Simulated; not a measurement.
Ge. Coordinates: the end point of a relaxation with DFT PBE, scalar-relativistic, plane waves, PAW; the starting structure was generated, so it need not be a known form of this composition.

```xyz
3
Lattice="3.8346 0.0000 0.0000 -1.9173 3.3209 0.0000 0.0000 0.0000 4.6934" Properties=species:S:1:pos:R:3 pbc="T T T"
Ge    0.0000    2.2139    3.1289
Ge    0.0000    0.0000    0.0000
Ge    1.9173    1.1070    1.5645
```

Bonds are taken as Ge–Ge below 3 Å; no other contact counts. Atoms with one bond or none are removed and atoms with two bonds are replaced by edges, until no such atom is left.

What net does this leave?

The result is a uninodal 6-connected, three-periodic net: Ge is a 6-connected node. It is the pcu net, known from NaCl, ReO3 and the B-X framework of perovskite. It is a single net, without interpenetration.

```csv
node,links,point symbol,coordination sequence
Ge,6,4¹²·6³,6 18 38 66 102
```

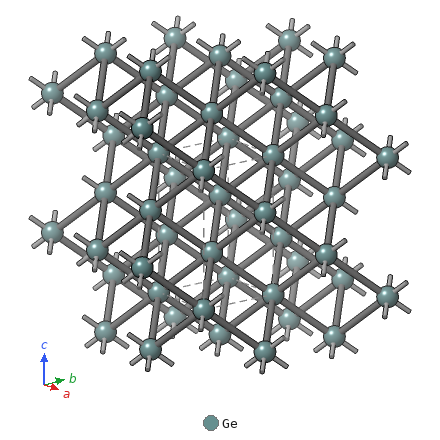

Nodes are coloured by element. Short stubs are edges that leave the cut-out.

Time and hardware: the PBE cell relaxation behind this needed 4 min of wall time on one thread of Arm Neoverse V1, with a peak memory of 0.8 GiB. Command: `dft run input.yaml --threads 1 --pin off --max-ram 2560MiB --backend cpu --events-out ev --progress --plain --runs-dir out`. The host was shared, so the time is rough. The program was a development build.
